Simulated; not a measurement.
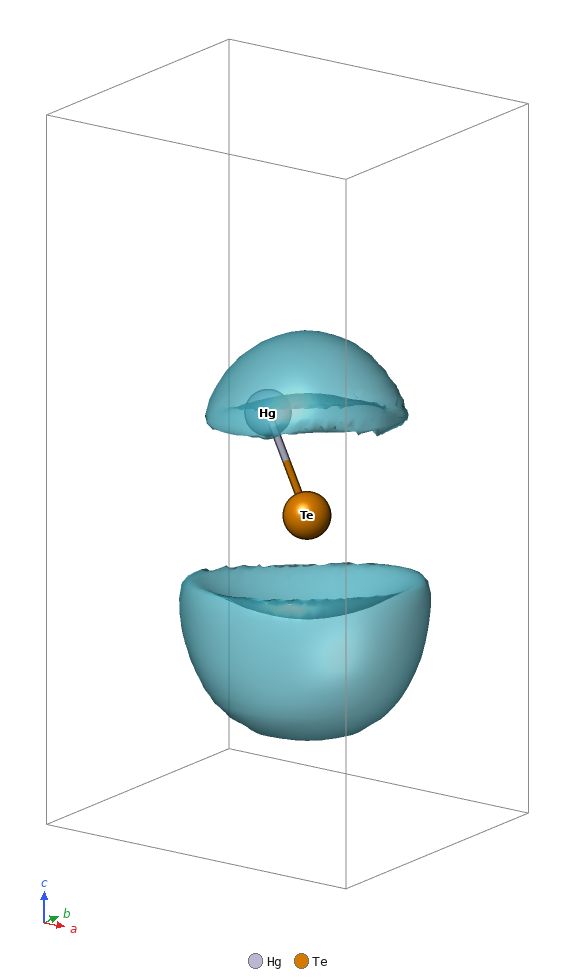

Figure. HgTe (slab). Isosurface of the ELF at 0.65 (cyan), seen slightly off an axis. Only the valence region is drawn (cores and ρ < 0.01 e/Å³ removed). Sticks mark near contacts.

Computed with DFT PBE+D3(BJ), scalar-relativistic, plane waves, PAW.

Core electrons are frozen (PAW), and the valence fields are smoothed inside the atomic spheres.

**Identify the bonds, lone pairs and shells in this picture.**

The ELF exceeds this value in two lobes on Te, pointing away from the bonds (lone pairs), counted in one cell of 2 atoms. Counts are for one cell; the picture repeats the cell along the surface. Along the contacts the grid gives the following. Hg–Te (2.77 Å): the ELF is about 0.45 at the midpoint and 0.25 at its lowest between the atoms; no localised pair shows between them.

Timing: the PBE+D3(BJ) single point behind this (2 atoms in its input) took 49 s (wall time) on one thread of Arm Neoverse V1, with a peak memory of 0.62 GiB. The host was shared, and the program was a development build.
